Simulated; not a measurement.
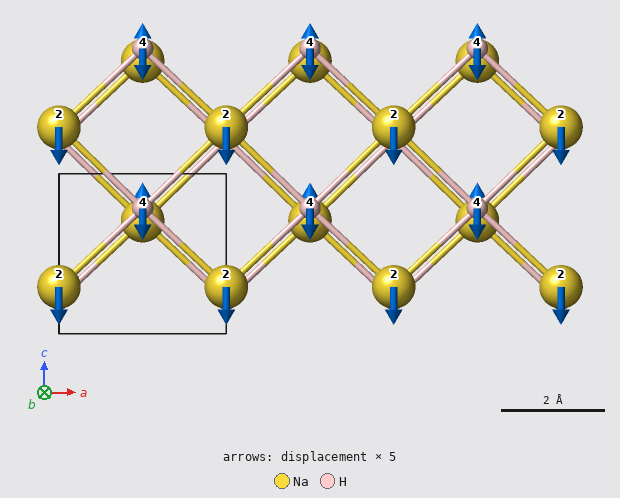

This is a relaxation of a crystal of NaH (a generated structure, set up in Pmmn) (coarse preliminary run). The starting structure is drawn; blue arrows show the displacements (the part carried along by the change of the cell is left out), magnified 5 times.

The picture is a ball-and-stick view of the cell of the calculation, repeated 3 × 1 × 2 with one cell outlined, seen along the b axis.

All numbers below come from DFT PBE, scalar-relativistic, plane waves, PAW. Settings: plane-wave cutoff 420 eV; k-point mesh 6 × 4 × 6; occupations gaussian; smearing width 0.1 eV; no spin polarisation; cell and atoms relaxed; force threshold 0.04 eV/Å; at most 70 steps.

Q: Describe the change and its energy.

A: The largest moves relative to the cell, 0.15 Å, are those of Na atoms. By element the largest moves are Na 0.15 Å, H 0.12 Å. Cell: a 3.271 → 3.412 Å (+4.3 %), b 4.477 → 4.817 Å (+7.6 %), c 3.120 → 3.404 Å (+9.1 %). Volume +22.4 %. Some distances before and after: Na–Na 3.059 → 3.411 Å, Na–Na 3.120 → 3.404 Å, H–Na 2.244 → 2.409 Å, Na–Na 3.271 → 3.412 Å. Among the angles between lasting bonds that change: H–Na–H 167.6° → 179.6°, Na–H–Na 167.6° → 179.6°, Na–H–Na 94.3° → 89.9°. The space group, which depends on the tolerance, stays Pmmn (No. 59). Over 3 accepted moves (4 points after the start) the energy falls by 0.248 eV per cell of the calculation. The largest force component goes from 0.2 to 0.0066 eV/Å. Pressure: 7.16 GPa at the start and 0.20 GPa at the end. At 1 point the geometry stayed and the basis and grid were re-selected for the new cell (energy shift of 9.1 meV per cell of the calculation at most each time).

Timing: the PBE cell relaxation behind this (4 atoms in its input) needed 9.8 s (wall time) on one thread of Arm Neoverse V1, with a peak memory of 0.31 GiB. Command: `dft run input.yaml --threads 1 --pin off --max-ram 2048MiB --backend cpu --events-out ev --progress --plain --runs-dir out`. The host was shared with other jobs. The program was a development build.
